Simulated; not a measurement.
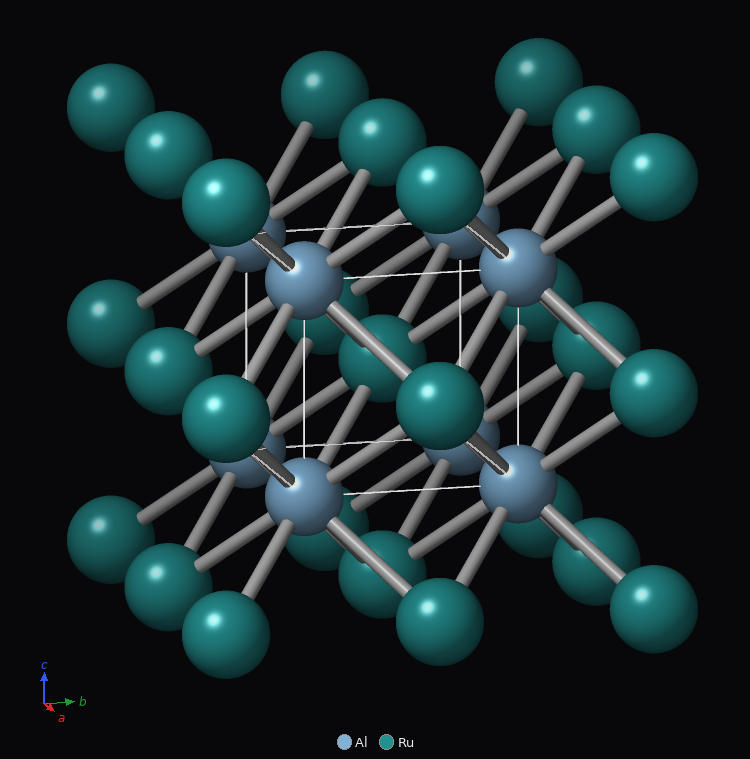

This ball-and-stick model is shown slightly off an axis. The conventional unit cell is drawn as a box. Every bond is drawn to its end, so some atoms lie outside the box.

AlRu, caesium chloride (CsCl, B2) type, space group Pm-3m (No. 221), a = 3.004 Å, b = 3.004 Å, c = 3.004 Å, α = 90.00°, β = 90.00°, γ = 90.00°. The cell started as a structure type filled with these elements by a generator (whether the compound takes this form wasn't checked). Earlier steps of the study, as a rule a relaxation of our own, may have changed the cell and positions, so they can lie some per cent off the listed ones. It was run through an electronic-structure code as a DFT input.

This one geometry was computed with an electronic-structure code (DFT, plane waves, PAW) at three levels of theory: r2SCAN, PBEsol and PBE.

**Which level gives the highest pressure at this volume, and what does that say about its equilibrium volume?**

Highest: PBE (0.0 GPa), which points to the largest equilibrium volume. Lowest, with the smallest volume: PBEsol (-5.7 GPa). Levels within 0.5 GPa of each other can't be told apart.

**How does the band gap change with the level of theory?**

All levels give a metal.

**Collect the results in a table.**

| level | cutoff (eV) | k-mesh of the run's cell | gap (eV) | pressure (GPa) |
| --- | --- | --- | --- | --- |
| r2SCAN | 500 | 18×18×18 | metal | -4.6 |
| PBEsol | 420 | 18×18×18 | metal | -5.7 |
| PBE | 420 | 18×18×18 | metal | 0.0 |

Gaps are taken on the k-mesh, the band path or extra points of each run.

Wall times with 2 atoms in the input: PBEsol single point, 42 s; PBE single point, 57 s; r2SCAN single point, 72 s. They ran on one thread of Intel Xeon at 2.5 GHz (Skylake/Cascade Lake). Launch command: `dft run input.yaml --threads 1 --pin off --max-ram 2560MiB --backend cpu --events-out ev --progress --plain --runs-dir out`. The times give a sense of scale, and aren't a controlled comparison. The hosts were shared, so the times are rough. The program was a development build.
